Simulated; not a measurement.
## Electronic structure of LiF in real space

```xyz
8
Lattice="5.3838 0.0000 0.0000 0.0000 5.3838 0.0000 0.0000 0.0000 2.8213" Properties=species:S:1:pos:R:3 pbc="T T T"
Li    3.5710    1.8128    0.7053
Li    1.8128    3.5710    2.1160
Li    0.8791    0.8791    0.0000
Li    4.5046    4.5046    1.4107
F     4.4748    0.9089    2.1160
F     0.9089    4.4748    0.7053
F     1.7829    1.7829    1.4107
F     3.6008    3.6008    0.0000
```

Space group P4₃2₁2; a structure generated by program, which may or may not match a known phase.

The calculation used an electronic-structure code, DFT PBE, scalar-relativistic, plane waves, PAW.

Core electrons are frozen (PAW), and the valence fields are smoothed inside the atomic spheres.

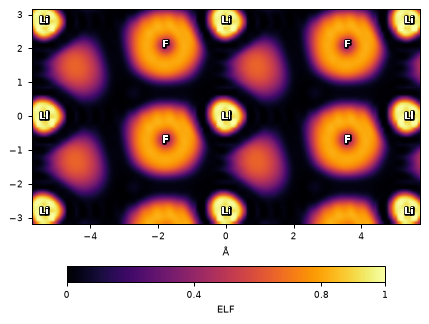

Figure 1. Electron localisation function on the (100) plane of the conventional cell.

Read the bonding off the picture.

The plane passes through Li and F nuclei. Atoms just off the plane (Li, 0.9 Å away and F, 0.9 Å away) can leave unmarked features too. Li–F (1.92 Å): the ELF peaks at about 0.80 in the valence shell of F, 0.7 Å from its nucleus, and falls to about 0 next to Li (an ionic contact with no shared pair). The features right at Li lie inside the PAW spheres, where the map follows smoothed inner orbitals and isn't to be read closely.

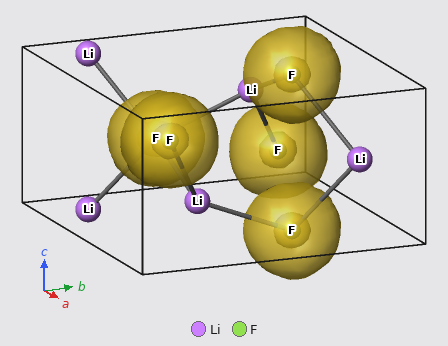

Figure 2. Isosurface of the ELF at 0.7 (yellow), seen slightly off an axis. Only the valence region is drawn (cores and ρ < 0.01 e/Å³ removed). Sticks mark near contacts.

Where are the electrons localised?

At this value the surface marks out four regions wrapped around F (the valence shell of each), counted in one cell of 8 atoms. Any copies at cell faces, edges or corners count once. Profiles from the grid: Li–F (1.90 Å): the ELF peaks at about 0.80 in the valence shell of F, 0.6 Å from its nucleus, and falls to about 0 next to Li; a closed-shell, largely ionic contact.

Does the calculation give a band gap?

It is gapped, with a Kohn–Sham gap of 7.4 eV on the k-point mesh, an upper bound to the gap of this method.

Run time: the PBE cell relaxation behind this (8 atoms in its input) took 57 s of wall time on one thread of Intel Xeon at 2.5 GHz (Skylake/Cascade Lake), with a peak memory of 0.36 GiB. Command: `dft run input.yaml --threads 1 --pin off --max-ram 2560MiB --backend cpu --events-out ev --progress --plain --runs-dir out`. The host was shared with other jobs. The program was a development build.
